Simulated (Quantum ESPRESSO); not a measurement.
## Projected density-of-states run of PtS (part 2 of 4)

PtS (Fm-3m, 4 atoms in the cell); Kohn-Sham DFT of a periodic cell, PBE, DFT+U, JTH 2.0 PBE, spin-polarised (Quantum ESPRESSO 7.5); cutoff 489.81 eV, 3×3×3 k-mesh, Gaussian smearing of 0.05 eV, collinear spins. The structure was built on a prototype by a generator; it need not be a known phase.

Geometry of the input (Å; fractional positions):
```
2.6676  5.3351  2.6676
2.6676  0.0000  2.6676
2.6676  0.0000  -2.6676
Pt 0.5000  0.5000  -0.0000
S  0.0000  0.0000  0.0000
Pt -0.0000  0.5000  0.5000
S  0.5000  -0.0000  0.5000
```

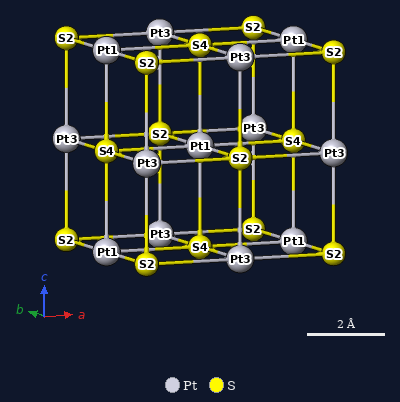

**Figure 1.** The input geometry (ball-and-stick view of the cell 2 times as large as that of the calculation, set on its symmetry axes, seen slightly off an axis; atoms are numbered from 1 in the order of the input).

Log, continued:
```
     RESET ns to initial values (iter <= mixing_fixed_ns)

     negative rho (up, down):  5.712E-02 5.627E-02

     total energy              =   -1626.43056610 Ry
     estimated scf accuracy    <       0.00266154 Ry

     total magnetization       =     0.25 Bohr mag/cell
     absolute magnetization    =     2.22 Bohr mag/cell

     iteration #  8     ecut=    36.00 Ry     beta= 0.30
     Davidson diagonalization with overlap
     c_bands:  1 eigenvalues not converged
     ethr =  8.32E-06,  avg # of iterations =  6.5

     RESET ns to initial values (iter <= mixing_fixed_ns)

     negative rho (up, down):  5.713E-02 5.626E-02

     total energy              =   -1626.43193791 Ry
     estimated scf accuracy    <       0.01745498 Ry

     total magnetization       =    -0.08 Bohr mag/cell
     absolute magnetization    =     2.20 Bohr mag/cell

     iteration #  9     ecut=    36.00 Ry     beta= 0.30
     Davidson diagonalization with overlap
     ethr =  8.32E-06,  avg # of iterations =  1.1

     negative rho (up, down):  5.713E-02 5.626E-02

     total energy              =   -1626.43202130 Ry
     estimated scf accuracy    <       0.17366880 Ry

     total magnetization       =    -0.08 Bohr mag/cell
     absolute magnetization    =     2.20 Bohr mag/cell

     iteration # 10     ecut=    36.00 Ry     beta= 0.30
     Davidson diagonalization with overlap
     ethr =  8.32E-06,  avg # of iterations =  1.0

     negative rho (up, down):  5.713E-02 5.629E-02

     total energy              =   -1626.43191446 Ry
     estimated scf accuracy    <       0.17383748 Ry

     total magnetization       =    -0.08 Bohr mag/cell
     absolute magnetization    =     2.20 Bohr mag/cell

     iteration # 11     ecut=    36.00 Ry     beta= 0.30
     Davidson diagonalization with overlap
     ethr =  8.32E-06,  avg # of iterations =  1.0

     negative rho (up, down):  5.713E-02 5.628E-02

     total energy              =   -1626.43198072 Ry
     estimated scf accuracy    <       0.17695493 Ry

     total magnetization       =    -0.12 Bohr mag/cell
     absolute magnetization    =     2.21 Bohr mag/cell

     iteration # 12     ecut=    36.00 Ry     beta= 0.30
     Davidson diagonalization with overlap
     ethr =  8.32E-06,  avg # of iterations =  1.0

     negative rho (up, down):  5.712E-02 5.626E-02

     total energy              =   -1626.43204176 Ry
     estimated scf accuracy    <       0.17417826 Ry

     total magnetization       =    -0.10 Bohr mag/cell
     absolute magnetization    =     2.21 Bohr mag/cell

     iteration # 13     ecut=    36.00 Ry     beta= 0.30
     Davidson diagonalization with overlap
     ethr =  8.32E-06,  avg # of iterations =  1.0

     negative rho (up, down):  5.712E-02 5.628E-02

     total energy              =   -1626.43175726 Ry
     estimated scf accuracy    <       0.17501284 Ry

     total magnetization       =    -0.11 Bohr mag/cell
     absolute magnetization    =     2.21 Bohr mag/cell

     iteration # 14     ecut=    36.00 Ry     beta= 0.30
     Davidson diagonalization with overlap
     ethr =  8.32E-06,  avg # of iterations =  1.0

     negative rho (up, down):  5.711E-02 5.626E-02

     total energy              =   -1626.43165682 Ry
     estimated scf accuracy    <       0.17009620 Ry

     total magnetization       =    -0.09 Bohr mag/cell
     absolute magnetization    =     2.22 Bohr mag/cell

     iteration # 15     ecut=    36.00 Ry     beta= 0.30
     Davidson diagonalization with overlap
     ethr =  8.32E-06,  avg # of iterations =  1.0

     negative rho (up, down):  5.714E-02 5.636E-02

     total energy              =   -1626.42984222 Ry
     estimated scf accuracy    <       0.16853209 Ry

     total magnetization       =    -0.10 Bohr mag/cell
     absolute magnetization    =     2.22 Bohr mag/cell

     iteration # 16     ecut=    36.00 Ry     beta= 0.30
     Davidson diagonalization with overlap
     ethr =  8.32E-06,  avg # of iterations =  1.0

     negative rho (up, down):  5.713E-02 5.633E-02

     total energy              =   -1626.43098478 Ry
     estimated scf accuracy    <       0.14577012 Ry

     total magnetization       =     0.21 Bohr mag/cell
     absolute magnetization    =     2.26 Bohr mag/cell

     iteration # 17     ecut=    36.00 Ry     beta= 0.30
     Davidson diagonalization with overlap
     ethr =  8.32E-06,  avg # of iterations =  1.0

     negative rho (up, down):  5.717E-02 5.653E-02

     total energy              =   -1626.42932123 Ry
     estimated scf accuracy    <       0.14609028 Ry

     total magnetization       =     0.22 Bohr mag/cell
     absolute magnetization    =     2.26 Bohr mag/cell

     iteration # 18     ecut=    36.00 Ry     beta= 0.30
     Davidson diagonalization with overlap
     ethr =  8.32E-06,  avg # of iterations =  1.0

     negative rho (up, down):  5.718E-02 5.646E-02

     total energy              =   -1626.43006423 Ry
     estimated scf accuracy    <       0.14383590 Ry

     total magnetization       =     0.15 Bohr mag/cell
     absolute magnetization    =     2.28 Bohr mag/cell

     iteration # 19     ecut=    36.00 Ry     beta= 0.30
     Davidson diagonalization with overlap
     ethr =  8.32E-06,  avg # of iterations =  1.0

     negative rho (up, down):  5.723E-02 5.654E-02

     total energy              =   -1626.42904571 Ry
     estimated scf accuracy    <       0.14451039 Ry

     total magnetization       =     0.17 Bohr mag/cell
     absolute magnetization    =     2.27 Bohr mag/cell

     iteration # 20     ecut=    36.00 Ry     beta= 0.30
     Davidson diagonalization with overlap
     ethr =  8.32E-06,  avg # of iterations =  1.0

     negative rho (up, down):  5.732E-02 5.772E-02

     total energy              =   -1626.41752842 Ry
     estimated scf accuracy    <       0.14389190 Ry

     total magnetization       =     0.12 Bohr mag/cell
     absolute magnetization    =     2.29 Bohr mag/cell

     iteration # 21     ecut=    36.00 Ry     beta= 0.30
     Davidson diagonalization with overlap
     c_bands:  1 eigenvalues not converged
     ethr =  8.32E-06,  avg # of iterations =  3.0

     negative rho (up, down):  6.042E-02 5.729E-02

     total energy              =   -1626.35328822 Ry
     estimated scf accuracy    <       0.14041918 Ry

     total magnetization       =    -0.09 Bohr mag/cell
     absolute magnetization    =     2.46 Bohr mag/cell

     iteration # 22     ecut=    36.00 Ry     beta= 0.30
     Davidson diagonalization with overlap
     ethr =  8.32E-06,  avg # of iterations = 10.3

     negative rho (up, down):  6.532E-02 6.047E-02

     total energy              =   -1626.43109074 Ry
     estimated scf accuracy    <       0.34681686 Ry

     total magnetization       =    -0.88 Bohr mag/cell
     absolute magnetization    =     2.40 Bohr mag/cell

     iteration # 23     ecut=    36.00 Ry     beta= 0.30
     Davidson diagonalization with overlap
     ethr =  8.32E-06,  avg # of iterations =  5.9

     negative rho (up, down):  1.007E-01 6.381E-02

     total energy              =   -1626.37879310 Ry
     estimated scf accuracy    <       0.27620519 Ry

     total magnetization       =    -0.89 Bohr mag/cell
     absolute magnetization    =     2.44 Bohr mag/cell

     iteration # 24     ecut=    36.00 Ry     beta= 0.30
     Davidson diagonalization with overlap
     c_bands:  1 eigenvalues not converged
     c_bands:  1 eigenvalues not converged
     ethr =  8.32E-06,  avg # of iterations =  9.1

     negative rho (up, down):  9.283E-02 6.387E-02

     total energy              =   -1626.40744735 Ry
     estimated scf accuracy    <       0.48657741 Ry

     total magnetization       =    -1.07 Bohr mag/cell
     absolute magnetization    =     2.48 Bohr mag/cell

     iteration # 25     ecut=    36.00 Ry     beta= 0.30
     Davidson diagonalization with overlap
     ethr =  8.32E-06,  avg # of iterations =  2.5

     negative rho (up, down):  7.629E-02 6.334E-02

     total energy              =   -1626.44929932 Ry
     estimated scf accuracy    <       0.41185931 Ry

     total magnetization       =    -1.21 Bohr mag/cell
     absolute magnetization    =     2.53 Bohr mag/cell

     iteration # 26     ecut=    36.00 Ry     beta= 0.30
     Davidson diagonalization with overlap
     ethr =  8.32E-06,  avg # of iterations =  5.0

     negative rho (up, down):  5.490E-02 6.166E-02

     total energy              =   -1626.52121803 Ry
     estimated scf accuracy    <       0.27550026 Ry

     total magnetization       =    -1.33 Bohr mag/cell
     absolute magnetization    =     2.46 Bohr mag/cell

     iteration # 27     ecut=    36.00 Ry     beta= 0.30
     Davidson diagonalization with overlap
     c_bands:  1 eigenvalues not converged
     ethr =  8.32E-06,  avg # of iterations =  7.7

     negative rho (up, down):  5.336E-02 6.095E-02

     total energy              =   -1626.55512678 Ry
     estimated scf accuracy    <       0.24273993 Ry

     total magnetization       =    -1.11 Bohr mag/cell
     absolute magnetization    =     2.10 Bohr mag/cell

     iteration # 28     ecut=    36.00 Ry     beta= 0.30
     Davidson diagonalization with overlap
     ethr =  8.32E-06,  avg # of iterations =  2.9

     negative rho (up, down):  5.328E-02 6.034E-02

     total energy              =   -1626.57323503 Ry
     estimated scf accuracy    <       0.28721733 Ry

     total magnetization       =    -0.95 Bohr mag/cell
     absolute magnetization    =     1.92 Bohr mag/cell

     iteration # 29     ecut=    36.00 Ry     beta= 0.30
     Davidson diagonalization with overlap
     ethr =  8.32E-06,  avg # of iterations =  5.5

     negative rho (up, down):  5.264E-02 6.114E-02

     total energy              =   -1626.56441685 Ry
     estimated scf accuracy    <       0.17452382 Ry

     total magnetization       =    -0.86 Bohr mag/cell
     absolute magnetization    =     1.76 Bohr mag/cell

     iteration # 30     ecut=    36.00 Ry     beta= 0.30
     Davidson diagonalization with overlap
     ethr =  8.32E-06,  avg # of iterations =  4.2

     negative rho (up, down):  5.410E-02 6.011E-02

     total energy              =   -1626.59364144 Ry
     estimated scf accuracy    <       0.11050233 Ry

     total magnetization       =    -0.92 Bohr mag/cell
     absolute magnetization    =     2.10 Bohr mag/cell

     iteration # 31     ecut=    36.00 Ry     beta= 0.30
     Davidson diagonalization with overlap
     ethr =  8.32E-06,  avg # of iterations =  5.5

     negative rho (up, down):  5.442E-02 6.202E-02

     total energy              =   -1626.62744753 Ry
     estimated scf accuracy    <       0.12075065 Ry

     total magnetization       =    -0.16 Bohr mag/cell
     absolute magnetization    =     1.59 Bohr mag/cell

     iteration # 32     ecut=    36.00 Ry     beta= 0.30
     Davidson diagonalization with overlap
     ethr =  8.32E-06,  avg # of iterations =  2.6

     negative rho (up, down):  5.507E-02 6.113E-02

     total energy              =   -1626.65475486 Ry
     estimated scf accuracy    <       0.14504116 Ry

     total magnetization       =     0.28 Bohr mag/cell
     absolute magnetization    =     1.38 Bohr mag/cell

     iteration # 33     ecut=    36.00 Ry     beta= 0.30
     Davidson diagonalization with overlap
     ethr =  8.32E-06,  avg # of iterations =  2.8

     negative rho (up, down):  5.523E-02 5.774E-02

     total energy              =   -1626.68944006 Ry
     estimated scf accuracy    <       0.12712475 Ry

     total magnetization       =     0.45 Bohr mag/cell
     absolute magnetization    =     1.33 Bohr mag/cell

     iteration # 34     ecut=    36.00 Ry     beta= 0.30
     Davidson diagonalization with overlap
     ethr =  8.32E-06,  avg # of iterations =  4.2

     negative rho (up, down):  5.584E-02 5.740E-02

     total energy              =   -1626.70265580 Ry
     estimated scf accuracy    <       0.07957482 Ry

     total magnetization       =     0.60 Bohr mag/cell
     absolute magnetization    =     1.14 Bohr mag/cell

     iteration # 35     ecut=    36.00 Ry     beta= 0.30
     Davidson diagonalization with overlap
     ethr =  8.32E-06,  avg # of iterations =  4.0

     negative rho (up, down):  5.669E-02 5.461E-02

     total energy              =   -1626.72480971 Ry
     estimated scf accuracy    <       0.08253476 Ry

     total magnetization       =     0.46 Bohr mag/cell
     absolute magnetization    =     1.01 Bohr mag/cell

     iteration # 36     ecut=    36.00 Ry     beta= 0.30
     Davidson diagonalization with overlap
     ethr =  8.32E-06,  avg # of iterations =  5.5

     negative rho (up, down):  5.650E-02 5.452E-02

     total energy              =   -1626.74755702 Ry
     estimated scf accuracy    <       0.05546823 Ry

     total magnetization       =     0.29 Bohr mag/cell
     absolute magnetization    =     0.64 Bohr mag/cell

     iteration # 37     ecut=    36.00 Ry     beta= 0.30
     Davidson diagonalization with overlap
     ethr =  8.32E-06,  avg # of iterations =  1.2

     negative rho (up, down):  5.655E-02 5.426E-02

     total energy              =   -1626.74885567 Ry
     estimated scf accuracy    <       0.05692131 Ry

     total magnetization       =     0.28 Bohr mag/cell
     absolute magnetization    =     0.64 Bohr mag/cell

     iteration # 38     ecut=    36.00 Ry     beta= 0.30
     Davidson diagonalization with overlap
     ethr =  8.32E-06,  avg # of iterations =  1.0

     negative rho (up, down):  5.697E-02 5.385E-02

     total energy              =   -1626.75645043 Ry
     estimated scf accuracy    <       0.05952556 Ry

     total magnetization       =     0.25 Bohr mag/cell
     absolute magnetization    =     0.62 Bohr mag/cell

     iteration # 39     ecut=    36.00 Ry     beta= 0.30
     Davidson diagonalization with overlap
     ethr =  8.32E-06,  avg # of iterations =  3.6

     negative rho (up, down):  5.695E-02 5.404E-02

     total energy              =   -1626.76333754 Ry
     estimated scf accuracy    <       0.04160333 Ry

     total magnetization       =     0.15 Bohr mag/cell
     absolute magnetization    =     0.49 Bohr mag/cell

     iteration # 40     ecut=    36.00 Ry     beta= 0.30
     Davidson diagonalization with overlap
     ethr =  8.32E-06,  avg # of iterations =  6.0

     negative rho (up, down):  5.618E-02 5.551E-02

     total energy              =   -1626.76250821 Ry
     estimated scf accuracy    <       0.03428175 Ry

     total magnetization       =     0.15 Bohr mag/cell
     absolute magnetization    =     0.44 Bohr mag/cell

     iteration # 41     ecut=    36.00 Ry     beta= 0.30
     Davidson diagonalization with overlap
     ethr =  8.32E-06,  avg # of iterations =  2.8

     negative rho (up, down):  5.604E-02 5.547E-02

     total energy              =   -1626.77348339 Ry
     estimated scf accuracy    <       0.05537147 Ry

     total magnetization       =     0.15 Bohr mag/cell
     absolute magnetization    =     0.47 Bohr mag/cell

     iteration # 42     ecut=    36.00 Ry     beta= 0.30
     Davidson diagonalization with overlap
     ethr =  8.32E-06,  avg # of iterations =  2.0

     negative rho (up, down):  5.566E-02 5.535E-02

     total energy              =   -1626.77788549 Ry
     estimated scf accuracy    <       0.03358359 Ry

     total magnetization       =     0.15 Bohr mag/cell
     absolute magnetization    =     0.38 Bohr mag/cell

     iteration # 43     ecut=    36.00 Ry     beta= 0.30
     Davidson diagonalization with overlap
     ethr =  8.32E-06,  avg # of iterations =  2.8

     negative rho (up, down):  5.511E-02 5.555E-02

     total energy              =   -1626.78449091 Ry
     estimated scf accuracy    <       0.01362418 Ry

     total magnetization       =     0.15 Bohr mag/cell
     absolute magnetization    =     0.33 Bohr mag/cell

     iteration # 44     ecut=    36.00 Ry     beta= 0.30
     Davidson diagonalization with overlap
     ethr =  8.32E-06,  avg # of iterations =  3.6

     negative rho (up, down):  5.533E-02 5.539E-02

     total energy              =   -1626.78923633 Ry
     estimated scf accuracy    <       0.00328813 Ry

     total magnetization       =     0.13 Bohr mag/cell
     absolute magnetization    =     0.23 Bohr mag/cell

     iteration # 45     ecut=    36.00 Ry     beta= 0.30
     Davidson diagonalization with overlap
     ethr =  8.32E-06,  avg # of iterations =  1.9

     negative rho (up, down):  5.545E-02 5.549E-02

     total energy              =   -1626.79108072 Ry
     estimated scf accuracy    <       0.00095928 Ry

     total magnetization       =     0.08 Bohr mag/cell
     absolute magnetization    =     0.12 Bohr mag/cell

     iteration # 46     ecut=    36.00 Ry     beta= 0.30
     Davidson diagonalization with overlap
     ethr =  3.00E-06,  avg # of iterations =  2.7

     negative rho (up, down):  5.551E-02 5.538E-02

     total energy              =   -1626.79147418 Ry
     estimated scf accuracy    <       0.00019658 Ry

     total magnetization       =     0.07 Bohr mag/cell
     absolute magnetization    =     0.09 Bohr mag/cell

     iteration # 47     ecut=    36.00 Ry     beta= 0.30
     Davidson diagonalization with overlap
     ethr =  6.14E-07,  avg # of iterations =  3.5

     negative rho (up, down):  5.551E-02 5.537E-02

     total energy              =   -1626.79167991 Ry
     estimated scf accuracy    <       0.00019048 Ry

     total magnetization       =     0.05 Bohr mag/cell
     absolute magnetization    =     0.06 Bohr mag/cell

     iteration # 48     ecut=    36.00 Ry     beta= 0.30
     Davidson diagonalization with overlap
     ethr =  5.95E-07,  avg # of iterations =  1.3

     negative rho (up, down):  5.555E-02 5.536E-02

     total energy              =   -1626.79170565 Ry
     estimated scf accuracy    <       0.00013582 Ry

     total magnetization       =     0.05 Bohr mag/cell
     absolute magnetization    =     0.06 Bohr mag/cell

     iteration # 49     ecut=    36.00 Ry     beta= 0.30
     Davidson diagonalization with overlap
     ethr =  4.24E-07,  avg # of iterations =  1.1

     negative rho (up, down):  5.554E-02 5.537E-02

     total energy              =   -1626.79172201 Ry
     estimated scf accuracy    <       0.00005746 Ry

     total magnetization       =     0.06 Bohr mag/cell
     absolute magnetization    =     0.06 Bohr mag/cell

     iteration # 50     ecut=    36.00 Ry     beta= 0.30
     Davidson diagonalization with overlap
     ethr =  1.80E-07,  avg # of iterations =  1.8

     negative rho (up, down):  5.553E-02 5.537E-02

     total energy              =   -1626.79173724 Ry
     estimated scf accuracy    <       0.00001104 Ry

     total magnetization       =     0.05 Bohr mag/cell
     absolute magnetization    =     0.05 Bohr mag/cell

     iteration # 51     ecut=    36.00 Ry     beta= 0.30
     Davidson diagonalization with overlap
     ethr =  3.45E-08,  avg # of iterations =  4.5

     negative rho (up, down):  5.554E-02 5.537E-02

     total energy              =   -1626.79174523 Ry
     estimated scf accuracy    <       0.00000221 Ry

     total magnetization       =     0.05 Bohr mag/cell
     absolute magnetization    =     0.05 Bohr mag/cell

     iteration # 52     ecut=    36.00 Ry     beta= 0.30
     Davidson diagonalization with overlap
     ethr =  6.90E-09,  avg # of iterations =  3.3

     negative rho (up, down):  5.553E-02 5.538E-02

     total energy              =   -1626.79174659 Ry
     estimated scf accuracy    <       0.00000114 Ry
```

Timing: the Quantum ESPRESSO run behind this (4 atoms in its input) took 6 min on one thread of Arm Neoverse V2. The host was shared, so the time is rough.
